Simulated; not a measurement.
**GaN: band-structure calculation (part 2 of 2)**

Continued. System: GaN (Cmcm, 4 atoms in the cell). Method: DFT, HSE06, plane waves, PAW, no spin polarisation; cutoff 420 eV, 6×6×4 k-mesh, fixed occupations. The structure was built on a prototype by a generator. The geometry comes from this level: r2SCAN (a point of a series of strains). It belongs to a series of runs on one base structure; here: uniaxial_x strain -1.7%.

Geometry of the input (Å; fractional positions):
```
3.2446  0.0000  0.0000
-1.6223  2.8579  0.0000
0.0000  0.0000  4.7559
Ga 0.3340  0.6679  0.2500
Ga 0.6660  0.3321  0.7500
N  0.6649  0.3298  0.2500
N  0.3351  0.6702  0.7500
```

**Output, continued**
```
  k-point 0: bands = ["-8.4349", "-7.8415", "-6.4412", "-6.4348", "-6.4303", "-6.4260", "-6.2545", "-6.2511", "-6.1736", "-6.1099", "-6.1032", "-3.6175", "2.7679", "7.7054", "7.8904", "9.0041", "9.1240", "10.0410", "12.8841", "13.7256", "19.8719", "20.1021", "21.5283"]
  k-point 1: bands = ["-8.2449", "-7.8361", "-6.4552", "-6.4496", "-6.4432", "-6.4388", "-6.2179", "-6.2145", "-6.1203", "-6.1148", "-6.0790", "-4.4032", "3.9749", "7.8960", "8.0739", "8.6129", "8.8180", "8.9498", "14.2118", "14.2175", "19.8888", "20.0915", "20.6742"]
  k-point 2: bands = ["-7.9305", "-7.9305", "-6.4610", "-6.4610", "-6.4561", "-6.4561", "-6.1580", "-6.1580", "-6.1535", "-6.1535", "-5.5507", "-5.5507", "6.3082", "6.3082", "8.3584", "8.3584", "8.5162", "8.5162", "15.1512", "15.1512", "19.5986", "19.5986", "20.3520"]
  k-point 38: bands = ["-7.4721", "-7.4721", "-6.4275", "-6.4275", "-6.2681", "-6.2681", "-6.2316", "-6.2316", "-6.1503", "-6.1503", "-4.1630", "-4.1630", "2.4495", "2.4495", "5.5398", "5.5398", "9.0382", "9.0382", "16.4832", "16.4832", "18.5198", "18.5198", "20.3521"]
```

**File bands.tsv**
```
# k_distance	band_0	band_1	band_2	band_3	band_4	band_5	band_6	band_7	band_8	band_9	band_10	band_11	band_12	band_13	band_14	band_15	band_16	band_17	band_18	band_19	band_20	band_21	band_22
# fermi_ev = 10.040981
# lock_threshold_ev = 1e-6
# [0, 0, 0] at k_distance = 0.000000
# [0.5, 0, 0] at k_distance = 1.113377
# [0.3333333333, 0.3333333333, 0] at k_distance = 1.750764
# [0, 0, 0.5] at k_distance = 3.186522
# [0.5, 0, 0.5] at k_distance = 4.299899
# [0.3333333333, 0.3333333333, 0.5] at k_distance = 4.937286
# levels_relative_to = fermi_ev
# free_energy_ev = -8335.825521
# largest_residual_norms_ev = 6.398e-4 5.319e-4 5.208e-4 8.508e-4 9.907e-4 1.139e-3 1.184e-3 1.101e-3 8.800e-4 1.545e-3 1.445e-3 3.813e-4 2.967e-4 3.415e-4 9.130e-4 8.720e-4 9.179e-4 3.861e-4 1.117e-3 4.719e-4 1.067e-3 1.068e-3 1.094e-3
0.000000	-18.475886	-17.882478	-16.482168	-16.475808	-16.471328	-16.466965	-16.295441	-16.292108	-16.214579	-16.150863	-16.144219	-13.658512	-7.273042	-2.335589	-2.150587	-1.036910	-0.916946	0.000000	2.843070	3.684624	9.830877	10.061168	11.487355
1.113377	-17.699405	-17.643633	-16.404339	-16.379807	-16.348686	-16.265429	-16.256361	-16.237732	-16.206992	-16.122917	-14.531831	-13.766409	-7.620680	-6.412828	-4.397254	-4.363461	-2.391431	-2.113911	4.613299	6.558395	7.843940	10.065658	11.593168
1.750764	-17.605347	-17.601347	-16.404958	-16.330161	-16.326816	-16.322104	-16.316486	-16.260131	-16.204416	-16.125703	-13.916417	-13.893487	-6.896024	-6.432159	-6.426184	-4.087886	-3.171742	-3.147765	7.669201	8.645000	8.646300	9.190790	10.827436
3.186522	-17.971463	-17.971463	-16.501950	-16.501950	-16.497070	-16.497070	-16.198987	-16.198987	-16.194526	-16.194526	-15.591713	-15.591713	-3.732816	-3.732816	-1.682553	-1.682553	-1.524794	-1.524794	5.110184	5.110184	9.557640	9.557640	10.311016
4.299899	-17.533487	-17.533487	-16.466695	-16.466695	-16.275944	-16.275944	-16.261053	-16.261053	-16.187173	-16.187173	-14.211455	-14.211455	-8.044126	-8.044126	-3.461182	-3.461182	-1.325817	-1.325817	5.605776	5.605776	7.792124	7.792124	11.261799
4.937286	-17.460143	-17.460143	-16.483214	-16.483214	-16.276881	-16.276881	-16.261500	-16.261500	-16.230330	-16.230330	-13.902927	-13.902927	-7.661423	-7.661423	-5.661089	-5.661089	-0.670627	-0.670627	6.923792	6.923792	8.995192	8.995192	10.231714
```

**File rho_z.tsv**
```
# z_ang	rho[e/angstrom^3]
# format = dft-planar-average/11
# lattice	3.244595992	0.000000000	0.000000000
# lattice	-1.622297996	2.857915535	0.000000000
# lattice	0.000000000	0.000000000	4.755868220
# sites	4
# site	31	0.000000000	1.908854468	1.188967055
# site	31	1.622297996	0.949061067	3.566901165
# site	7	1.622297996	0.942556626	1.188967055
# site	7	0.000000000	1.915358909	3.566901165
0.000000	1.446035e-1
0.148621	1.583948e-1
0.297242	2.033786e-1
0.445863	2.926879e-1
0.594484	4.526888e-1
0.743104	7.581374e-1
0.891725	1.321111e0
1.040346	2.056077e0
1.188967	2.431634e0
1.337588	2.056077e0
1.486209	1.321111e0
1.634830	7.581374e-1
1.783451	4.526888e-1
1.932071	2.926879e-1
2.080692	2.033786e-1
2.229313	1.583948e-1
2.377934	1.446035e-1
2.526555	1.583948e-1
2.675176	2.033786e-1
2.823797	2.926879e-1
2.972418	4.526888e-1
3.121039	7.581374e-1
3.269659	1.321111e0
3.418280	2.056077e0
3.566901	2.431634e0
3.715522	2.056077e0
3.864143	1.321111e0
4.012764	7.581374e-1
4.161385	4.526888e-1
4.310006	2.926879e-1
4.458626	2.033786e-1
4.607247	1.583948e-1
```

**File v_z.tsv**
```
# z_ang	v_es[eV]	v_tot[eV]
# format = dft-planar-average/11
# xc	hse06
# density_cutoff_ev	1680
# datasets	Ga=:simpson_from_first_knot:soft:fock:shift=0	N=:simpson_from_first_knot:soft:fock:shift=0
# lattice	3.244595992	0.000000000	0.000000000
# lattice	-1.622297996	2.857915535	0.000000000
# lattice	0.000000000	0.000000000	4.755868220
# sites	4
# site	31	0.000000000	1.908854468	1.188967055
# site	31	1.622297996	0.949061067	3.566901165
# site	7	1.622297996	0.942556626	1.188967055
# site	7	0.000000000	1.915358909	3.566901165
0.000000	1.204770e1	4.934492e0
0.148621	1.174701e1	4.631667e0
0.297242	1.070267e1	3.303404e0
0.445863	8.862037e0	6.752266e-1
0.594484	6.220983e0	-2.972068e0
0.743104	3.125812e0	-7.008093e0
0.891725	2.349295e-1	-1.062015e1
1.040346	-1.819251e0	-1.310191e1
1.188967	-2.553143e0	-1.398258e1
1.337588	-1.819251e0	-1.310191e1
1.486209	2.349295e-1	-1.062015e1
1.634830	3.125812e0	-7.008093e0
1.783451	6.220983e0	-2.972068e0
1.932071	8.862037e0	6.752266e-1
2.080692	1.070267e1	3.303404e0
2.229313	1.174701e1	4.631667e0
2.377934	1.204770e1	4.934492e0
2.526555	1.174701e1	4.631667e0
2.675176	1.070267e1	3.303404e0
2.823797	8.862037e0	6.752266e-1
2.972418	6.220983e0	-2.972068e0
3.121039	3.125812e0	-7.008093e0
3.269659	2.349295e-1	-1.062015e1
3.418280	-1.819251e0	-1.310191e1
3.566901	-2.553143e0	-1.398258e1
3.715522	-1.819251e0	-1.310191e1
3.864143	2.349295e-1	-1.062015e1
4.012764	3.125812e0	-7.008093e0
4.161385	6.220983e0	-2.972068e0
4.310006	8.862037e0	6.752266e-1
4.458626	1.070267e1	3.303404e0
4.607247	1.174701e1	4.631667e0
```

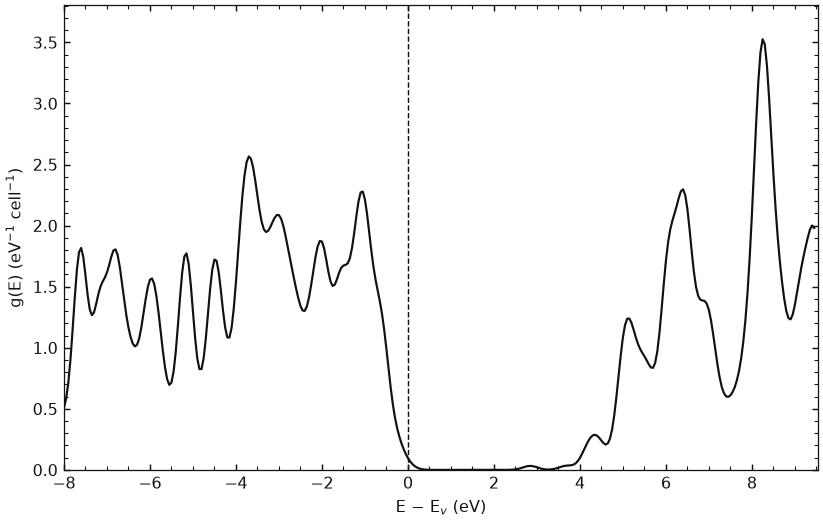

Fig. 1: Density of states (the curve is built from the levels of the k mesh with Gaussians 0.4 eV wide, which also blur the band edges), with energies from the valence-band top. There is a gap of 2.84 eV on the k-point mesh. Small ripples come from the finite k-point mesh.

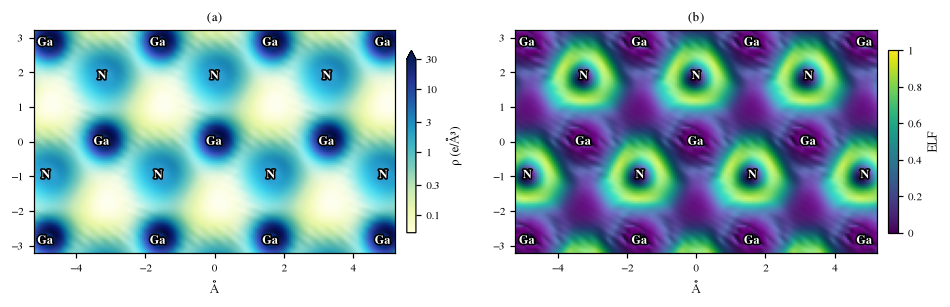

Fig. 2: (a) valence charge density (pseudo); (b) ELF on the (001) plane of the conventional cell. Atoms in the plane: Ga and N. Ga–N (1.89 Å): ρ at the midpoint is about 0.83 e/Å³; the ELF is about 0.50 at the midpoint. Away from the nuclei the density in this plane falls to 0.05 e/Å³ at its lowest. The fields are those of the smooth PAW valence density.

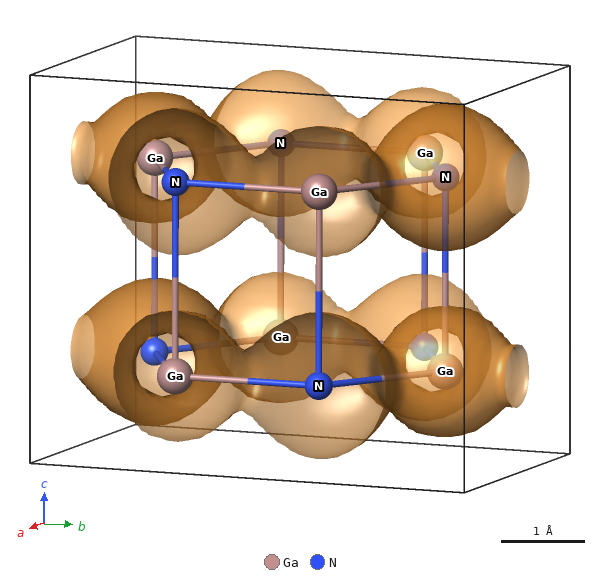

Fig. 3: Isosurface of the valence charge density (pseudo) at 0.6 e/Å³ (orange), seen slightly off an axis. Sticks mark near contacts. The outline is the cell set on symmetry axes. At this value the density is joined into sheets; it holds about 80 % of the electrons treated as valence (semicore included). On the grid the lowest density along these lines, outside the cores, is 0.81 e/Å³ (Ga–N, 1.89 Å).

**Summary**

- outcome: converged
- space group (tolerance 0.01 Å): Cmcm (63)
- electrons treated: 36
- free energy: −8335.8255 eV
- Fermi energy: 10.041 eV
- gap on the k-point mesh: 2.84 eV
- pressure: 4.01 GPa
- largest force (length of the vector): 0.003 eV/Å
- wall time: 69 s (CPU time 3.8 min)
- peak memory: 1.3 GiB

**Remarks**

Warnings of the run: the exchange loop's threshold is looser than advised for the stress; the SCF threshold is looser than advised for the printed stress.
